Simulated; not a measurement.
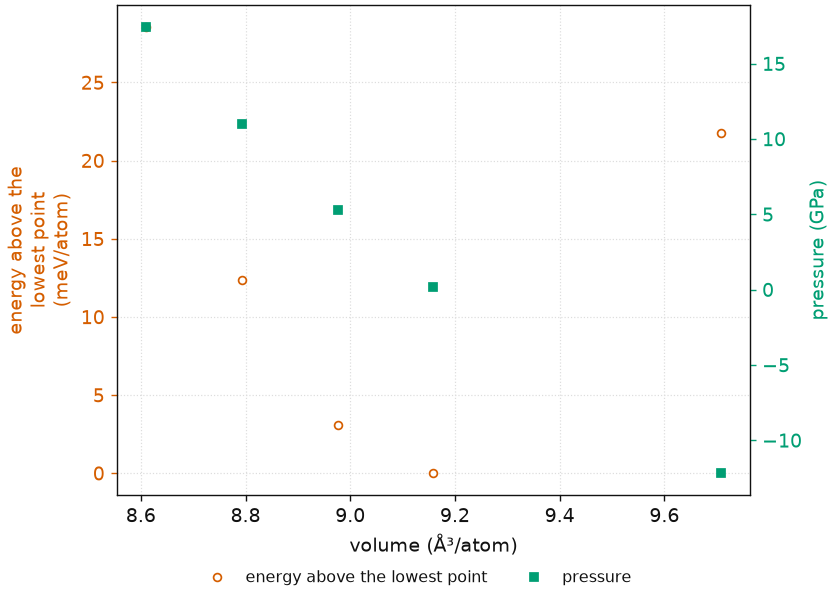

Plotted: energy above the lowest point and pressure against volume for VO, space group Fm-3m (No. 225) (one of a set of cubic test structures, which need not be the stable phase).

Method: equation of state of a cubic crystal from periodic Kohn-Sham density functional theory without spin, third-order Birch-Murnaghan fit to the free energies; pressure corrected for the finite basis (development build). Level: PBE.

structure type rock salt; atoms in cell 2; space group number 225; lattice centring face-centred primitive; k mesh 45×45×45; occupation method Fermi–Dirac; occupation width 0.06123 eV; wave cutoff 420 eV; datasets soft-1 PAW; density tolerance 1e−07 eV; bands 14; density cutoff ratio 4; search for lower states default.

The points at volume 9.3420 Å³/atom and 9.5252 Å³/atom are left out of the plot. What values does the calculation give there?

```csv
volume (Å³/atom),energy above the lowest point (meV/atom),pressure (GPa)
9.3420,2.5,-4.4
9.5252,9.9,-8.5
```

Keep in mind: no spin polarisation, a magnetic state may lie lower.
